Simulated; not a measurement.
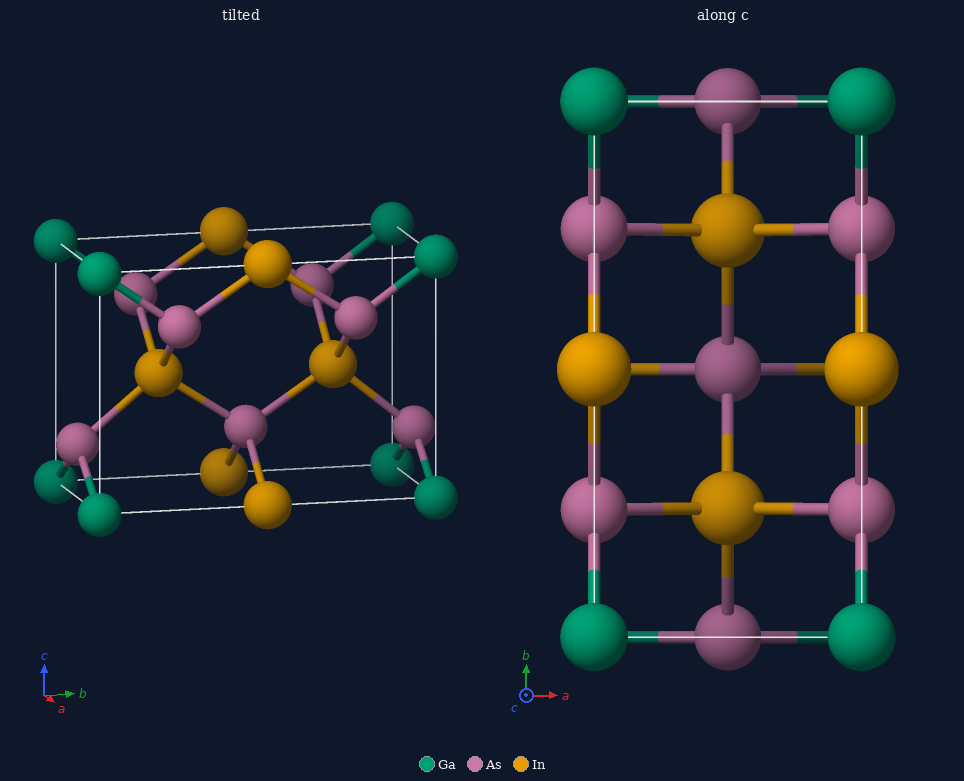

Structure drawing (ball-and-stick), viewed slightly off an axis and along the c axis. The wireframe shows the conventional unit cell.

In3GaAs4, space group Pmm2 (No. 25), a = 4.24 Å, b = 8.49 Å, c = 6.00 Å, α = 90.00°, β = 90.00°, γ = 90.00°.

Computational set-up: difference of finished runs, DFT, HSE06, plane waves, PAW, 420 eV cutoff.

### Classify it as metallic or gapped, with the value.

A semiconductor at this level, with a gap of 0.50 eV.

The model was built from a structure type filled with these elements by a generator (whether the compound takes this form wasn't checked). Earlier steps of the study may have refined or changed the cell and positions. It was run through an electronic-structure code as a DFT input.
